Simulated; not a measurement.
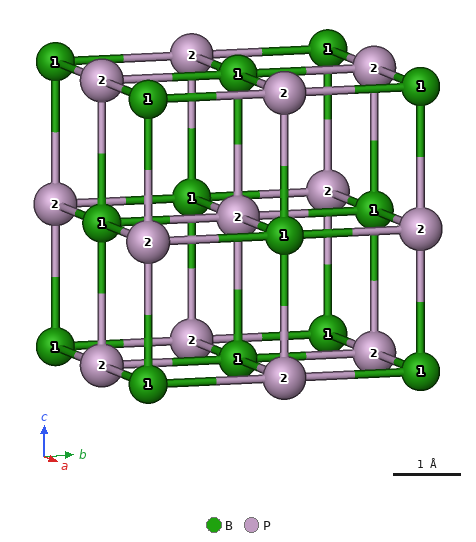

Figure 1. The structure (ball-and-stick view of the cell 4 times as large as that of the calculation, set on its symmetry axes, seen slightly off an axis; atoms are numbered from 1 in the order of the input). An atom can appear more than once, as a periodic image. Near neighbours in the periodic cell (some may lie outside the picture): B has 6 P at 2.16 Å; P has 6 B at 2.16 Å.

BP: Wannier-function calculation

System: BP (Fm-3m, 2 atoms in the cell).
Method: maximally localised Wannier functions of PBE bands, plane waves, PAW, no spin polarisation.

The structure was built on a prototype by a generator. The geometry comes from this level: r2SCAN. It belongs to a series of runs on one base structure; here: anion s p. Figures and captions count atoms from 1; the log counts them from 0 in places.

The program's output:
```
scf.n_extra_bands = 6 over 4 filled bands (N_el = 8.0): the run solves 10 bands
Engine: dft, aarch64-unknown-linux-gnu
Pseudopotentials: kind: paw
Pseudopotential: B, paw, valence charge 3, recommended cutoff 420 eV (normal), B.paw
Pseudopotential: P, paw, valence charge 5, recommended cutoff 420 eV (normal), P.paw
Functional definition: PBE
  parameter kappa = 0.804
  parameter beta = 0.06672455060314922
  exchange = pbe_x(kappa = kappa, mu = beta*pi^2/3)
  correlation = pbe_c(beta = beta)
Crystal: 2 atoms, lattice volume = 20.028 Å³
Basis set: ecut = 420 eV, 387 PW (Γ)
Bands: 10, of which v1, the nominal top of the filled ones, is band 4 counted from 1 (3 counted from 0)
Symmetry: 48 space group operations
Space group: Fm-3m (ITA 225), of the structure as read, at distance tolerance 2.7e-5 Å
k-points: 29 of 512
Non-local potential: B, projectors of the file, l = 0: 2, l = 1: 2, l = 2: 1
Non-local potential: P, projectors of the file, l = 0: 2, l = 1: 2, l = 2: 2
PAW form: soft (Blöchl's): semilocal exchange-correlation on the pseudo side does not see the compensation charge
PAW one-centre angular grid: B, 110 points (default); XC on 64 Gauss nodes
PAW one-centre angular grid: P, 110 points (default); XC on 64 Gauss nodes
Initial density: superposition of atomic densities (neutral atoms: chi_scale 0, normalization atom), corrected by the library's trained network
Initial wavefunctions: pseudopotential atomic-orbital guess
Functional: x = pbe(κ = 0.804, μ = 0.2195149727645171), c = pbe(β = 0.06672455060314922)
SCF iter   1: F=—  HF=-910.286284 eV  |F-HF|=—  |Δ(HF+E_count)|=         —  Δρ=1.86e-3  dr2=3.32e-4  ethr=1.77e-3  ⟨swp⟩=6.2  Hψ=2280  notcnv=0
preconditioner: auto → none  [metal: Δε(μ)=0.026 eV  Ē_g=15.003 eV  σ=0.020 eV  W_gap=0.31  n_scr=0 (ndim 8)  ℏωp=23.5 eV  f_vac=0.000  D(μ)=2.98/eV (n_scr^D=58)]
SCF iter   2: F=—  HF=-910.286452 eV  |F-HF|=—  |Δ(HF+E_count)|=   1.68e-4  Δρ=8.95e-4  dr2=6.82e-5  ethr=4.15e-6  ⟨swp⟩=2.3  Hψ=680  notcnv=0  defer=20
SCF iter   3: F=—  HF=-910.286528 eV  |F-HF|=—  |Δ(HF+E_count)|=   7.61e-5  Δρ=4.24e-4  dr2=1.59e-5  ethr=8.53e-7  ⟨swp⟩=1.8  Hψ=314  notcnv=0  defer=20
iter 4 did not close the SCF: its close was put off for the readings that it lacked (scf_convergence_deferred on its scf_iter line)
SCF iter   4: F=-910.286551 eV  HF=-910.286551 eV  |F-HF|=6.53e-9  |Δ(HF+E_count)|=   2.24e-5  Δρ=1.33e-5  dr2=2.30e-8  ethr=1.99e-7  ⟨swp⟩=2.3  Hψ=353  notcnv=0  defer=20
iter 5 did not close the SCF: its close was put off for the readings that it lacked (scf_convergence_deferred on its scf_iter line)
SCF iter   5: F=-910.286551 eV  HF=-910.286551 eV  |F-HF|=6.45e-10  |Δ(HF+E_count)|=   1.92e-8  Δρ=1.94e-6  dr2=9.58e-10  ethr=2.88e-10  ⟨swp⟩=2.3  Hψ=364  notcnv=0  defer=20
SCF iter   6: F=-910.286551 eV  HF=-910.286551 eV  |F-HF|=7.57e-11  |Δ(HF+E_count)|=  1.98e-10  Δρ=6.09e-7  dr2=9.88e-11  ethr=1.20e-11  ⟨swp⟩=3.9  Hψ=1093  notcnv=0
SCF 1 converged in 6 iterations: F = -910.286551 eV  dr2 = 9.88e-11
  greatest PAW one-centre occupation: 0.792 electrons in one spin orbital (limit 2), on the P atom at site 1 (counted from 0), in its partial waves of l = 0
NSCF: frozen V_eff on 62 k-points
NSCF: frozen V_eff on 50 k-points
the Wannier pass solved 50 of the 1000 points of its mesh, and has the states at the others by symmetry: states obtained by the crystal's operations at points that were solved too leave a residual of 3.24e-13 eV (read by the count's bands and the next), within 4.76e-6 eV
NSCF: frozen V_eff on 50 k-points
the Wannier pass solved 50 of the 1000 points of its mesh, and has the states at the others by symmetry: states obtained by the crystal's operations at points that were solved too leave a residual of 3.52e-13 eV (read by the count's bands and the next), within 4.76e-6 eV
SCF converged after 6 iterations
Free energy (F): -910.286551 eV
Harris-Foulkes:  -910.286551 eV  (|F-HF|=7.57e-11)
Internal energy: -910.283055 eV  (E = F + TS)
E sigma→0 (E₀):  -910.284803 eV
Entropy (-TS):   -0.003496 eV (-1.748 meV/atom)
Fermi energy:    11.830293 eV
--- Per-component energies (eV) ---
  E_band       = 41.514115
  E_kinetic    = 119.368734
  E_local      = -22.626087  (includes V_loc(G=0)·N_el)
  E_nonlocal   = 45.081699
  E_hartree    = 4.873535
  E_xc         = -94.400771
  E_vxc        = -100.121261  (∫ρ·V_xc dr)
  E_paw        = -647.625240  (= ΣΔE_a)
  E_vpaw       = -9.936046  (= ΣTr[D̂ρ^β])
  E_aug_tail   = 0.000001  (compensation charges beyond the density's cutoff)
  E_ewald      = -314.954925
  E_smearing   = -0.003496  (= −TS)
  E_closure    = 0.000000  (closes the sum)
  Σ components = -910.286551   (vs F -910.286551, Δ=0.00e0)
--- Band table (eV; the first three rows and the last of 29) ---
  k-point 0: bands = ["-5.0462", "11.9378", "11.9378", "11.9378", "18.5340", "19.7883", "19.7883", "19.7883", "20.5914", "20.5914"]
  k-point 1: bands = ["-4.7125", "10.0567", "11.8472", "11.8472", "18.5405", "18.6064", "18.6064", "20.2177", "20.5453", "20.5453"]
  k-point 2: bands = ["-3.7199", "6.6764", "11.7771", "11.7771", "16.1510", "16.1510", "17.7891", "19.7254", "22.5829", "22.5829"]
  k-point 28: bands = ["2.0480", "4.4673", "4.5551", "4.5551", "15.5056", "16.6112", "21.2312", "21.2312", "25.1563", "25.1563"]
Wannier search: line search 1 of at most 3000: gauge-dependent spread (as the search counts it) 3.0072815 Å², largest recent change 6.2e-1 Å² and fall left 8.4e-4 Å² against conv_tol 1.0e-8 Å², 0 stops escaped
```

File rho_z.tsv:
```
# z_ang	rho[e/angstrom^3]
# format = dft-planar-average/11
# lattice	0.000000000	2.155424478	2.155424478
# lattice	2.155424478	0.000000000	2.155424478
# lattice	2.155424478	2.155424478	0.000000000
# sites	2
# site	5	0.000000000	0.000000000	0.000000000
# site	15	2.155424478	2.155424478	2.155424478
0.000000	3.602663e-1
0.127010	3.649477e-1
0.254019	3.774301e-1
0.381029	3.939730e-1
0.508038	4.105162e-1
0.635048	4.237171e-1
0.762058	4.308591e-1
0.889067	4.299416e-1
1.016077	4.207367e-1
1.143086	4.058084e-1
1.270096	3.899901e-1
1.397106	3.783073e-1
1.524115	3.740598e-1
1.651125	3.783073e-1
1.778134	3.899901e-1
1.905144	4.058084e-1
2.032154	4.207367e-1
2.159163	4.299416e-1
2.286173	4.308591e-1
2.413183	4.237171e-1
2.540192	4.105162e-1
2.667202	3.939730e-1
2.794211	3.774301e-1
2.921221	3.649477e-1
```

File v_z.tsv:
```
# z_ang	v_es[eV]	v_tot[eV]
# format = dft-planar-average/11
# xc	pbe
# density_cutoff_ev	1680
# datasets	B=:simpson_from_first_knot:soft	P=:simpson_from_first_knot:soft
# lattice	0.000000000	2.155424478	2.155424478
# lattice	2.155424478	0.000000000	2.155424478
# lattice	2.155424478	2.155424478	0.000000000
# sites	2
# site	5	0.000000000	0.000000000	0.000000000
# site	15	2.155424478	2.155424478	2.155424478
0.000000	3.075011e0	-8.574562e0
0.127010	3.254475e0	-8.397916e0
0.254019	3.753876e0	-7.911963e0
0.381029	4.445982e0	-7.261940e0
0.508038	5.035098e0	-6.754504e0
0.635048	5.128874e0	-6.757026e0
0.762058	4.471231e0	-7.491374e0
0.889067	3.104597e0	-8.918698e0
1.016077	1.363892e0	-1.073843e1
1.143086	-3.130779e-1	-1.253129e1
1.270096	-1.627982e0	-1.397392e1
1.397106	-2.457530e0	-1.489692e1
1.524115	-2.740219e0	-1.521226e1
1.651125	-2.457530e0	-1.489692e1
1.778134	-1.627982e0	-1.397392e1
1.905144	-3.130779e-1	-1.253129e1
2.032154	1.363892e0	-1.073843e1
2.159163	3.104597e0	-8.918698e0
2.286173	4.471231e0	-7.491374e0
2.413183	5.128874e0	-6.757026e0
2.540192	5.035098e0	-6.754504e0
2.667202	4.445982e0	-7.261940e0
2.794211	3.753876e0	-7.911963e0
2.921221	3.254475e0	-8.397916e0
```

File wannier.spreads.toml:
```
omega_i_ang2 = 7.901738962033448
omega_d_ang2 = 0.01472959480360717
omega_od_ang2 = 1.6769759861586633
omega_total_ang2 = 9.59344454299572
least_projectability = 0.6849065435685356
b_vectors_match_mmn = true
n_iter = 47
converged = true
rejected_fitted_steps = 1

[[wannier]]
r = [1.814309229355664, 1.8143691160693312, 1.8144100073829035]
spread = 2.3983583230171917

[[wannier]]
r = [1.8144176714345128, 2.4965177706029076, 2.4965072720049277]
spread = 2.3983605202797307

[[wannier]]
r = [2.496469610650828, 2.4964533569349245, 1.8143166850618129]
spread = 2.398362037525759

[[wannier]]
r = [2.4965014355446815, 1.8143578830776907, 2.4964638647829815]
spread = 2.398363662173832

[[curvature_check]]
after_line_search = 9
omega_tilde_before_ang2 = 3.0058293798643754
krylov_steps = 57
lowest_ritz_value_ang2 = -3.3782073822678194
residual_ang2 = 5.07479267886376e-18
settled = true
first_negative_step = 3
curvature_along_ang2 = -2.633228513791338
angle_rad = 1.0026498114832196
omega_tilde_after_ang2 = 1.9677609759719703
outcome = "escaped"

[[curvature_check]]
after_line_search = 47
omega_tilde_before_ang2 = 1.6917055809622705
krylov_steps = 40
lowest_ritz_value_ang2 = 0.047654763416253895
residual_ang2 = 1.1345374679200879e-10
settled = true
outcome = "no-negative-curvature"
```

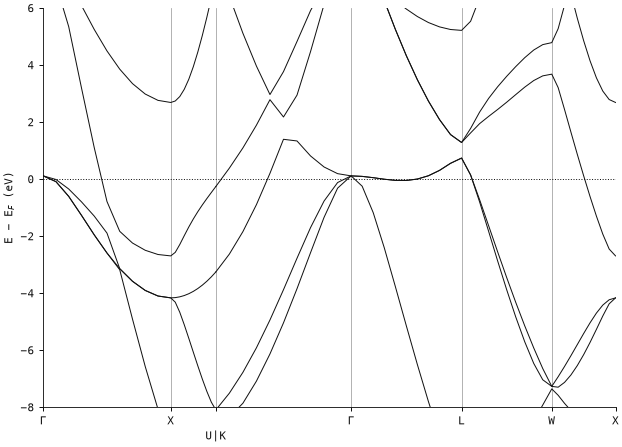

Figure 2. Band structure along Γ–X–U|K–Γ–L–W–X, with energies from the Fermi level. Bands cross the Fermi level: a metal at this level of theory.

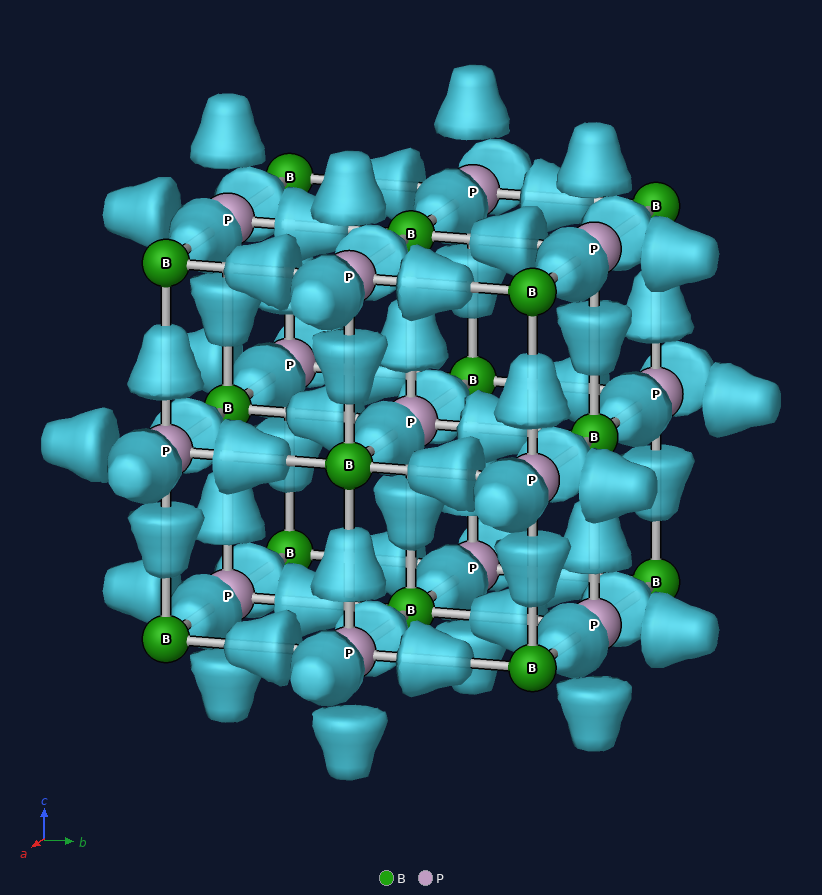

Figure 3. Isosurface of the ELF at 0.75 (cyan), seen slightly off an axis. Core shells and regions of very low density are left out. Sticks mark near contacts. The outline is the cell set on symmetry axes. The ELF exceeds this value in 24 regions between bonded B–P atoms (shared pairs), counted in one cell of 8 atoms.  Values along some short contacts: B–P (2.16 Å): the ELF peaks at about 0.85 between the atoms, which marks a covalent bond. In a PAW calculation such maps are meaningful between the atoms, not at the nuclei.

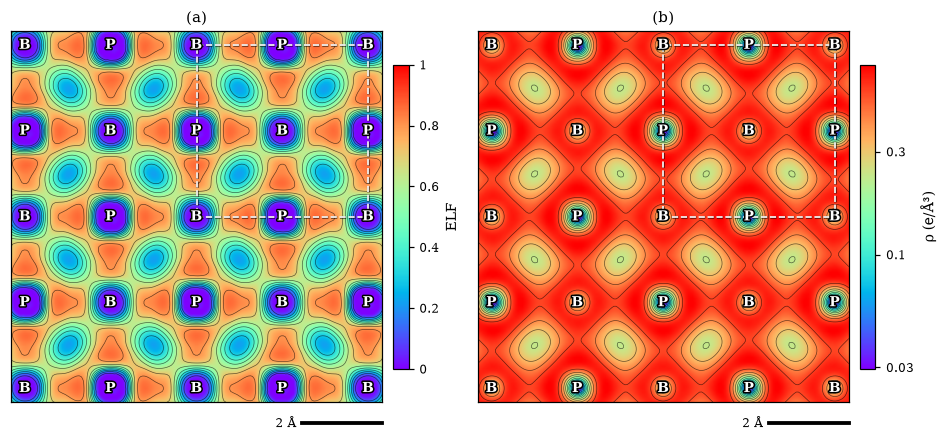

Figure 4. (a) ELF; (b) valence electron density on the (100) plane of the conventional cell. B–P (2.16 Å): ρ at the midpoint is about 0.6 e/Å³; the ELF peaks at about 0.85 between the atoms (a covalent bond). Away from the nuclei the density in this plane falls to 0.23 e/Å³ at its lowest.

This output came from the following input.

The input:
```yaml
crystal:
  lattice:
    - [0.0, 2.1554244777, 2.1554244777]
    - [2.1554244777, 0.0, 2.1554244777]
    - [2.1554244777, 2.1554244777, 0.0]
  atoms:
    - { symbol: B, position: [0.0, 0.0, 0.0] }
    - { symbol: P, position: [0.5, 0.5, 0.5] }
kpoints:
  mp_grid: { grid: [8, 8, 8] }
  band_path:
    path:
      - [[0.0, 0.0, 0.0], [0.5, -6.427060125579e-35, 0.5], [0.625, 0.25, 0.625]]
      - [[0.375, 0.375, 0.75], [0.0, 0.0, 0.0], [0.5, 0.5, 0.5], [0.5, 0.25, 0.75], [0.5, -6.427060125579e-35, 0.5]]
    npoints: 10
hamiltonian:
  xc: pbe
scf:
  occupations: { method: fermi_dirac, width: 0.02 }
  n_extra_bands: 6
output:
  forces: false
  stress: false
  eigenvalues: true
  wannier:
    kmesh: [10, 10, 10]
    projections: [{ species: P, l: s, shell: 3 }, { species: P, l: p, shell: 3 }]
    minimise: true
    write_hr: true
    conv_tol: 1.0e-08
    max_iter: 3000
  write_density: true
  write_potential: true
  elf: true
  volumetric_format: npy
```

File wannier.win:
```
! dft wannier90 interface
! projections by site (counted from 0) and shell: 1 3S, 1 3P
! states of the run's bands (counted from 1): combinations of 1-6
! their least projectability: 0.6849
num_bands = 4
num_wann  = 4
num_iter  = 2000
conv_tol = 1e-8
conv_window = 5
guiding_centres = true
write_hr = true

begin unit_cell_cart
Ang
                      0.0             2.1554244777             2.1554244777
             2.1554244777                      0.0             2.1554244777
             2.1554244777             2.1554244777                      0.0
end unit_cell_cart

begin atoms_frac
B                        0.0                      0.0                      0.0
P                        0.5                      0.5                      0.5
end atoms_frac

mp_grid = 10 10 10
```

Launch command:
```bash
dft run input.yaml --threads 4 --pin off --max-ram 3686MiB --backend cpu --events-out ev --progress --plain --runs-dir out
```

Summary:

```json
{"quantity": "outcome", "value": "converged"}
{"quantity": "space group (tolerance 0.01 Å)", "value": "Fm-3m (225)"}
{"quantity": "electrons treated", "value": "8"}
{"quantity": "free energy", "value": "−910.2866 eV"}
{"quantity": "total spread of the Wannier functions", "value": "9.593 Å²"}
{"quantity": "Fermi energy", "value": "11.830 eV"}
{"quantity": "band gap", "value": "none (metallic)"}
{"quantity": "hardware", "value": "4 threads of Arm Neoverse V2, 24 GiB of memory available, shared host"}
{"quantity": "wall time", "value": "1.5 s (CPU time 4.5 s)"}
{"quantity": "peak memory", "value": "0.31 GiB"}
```
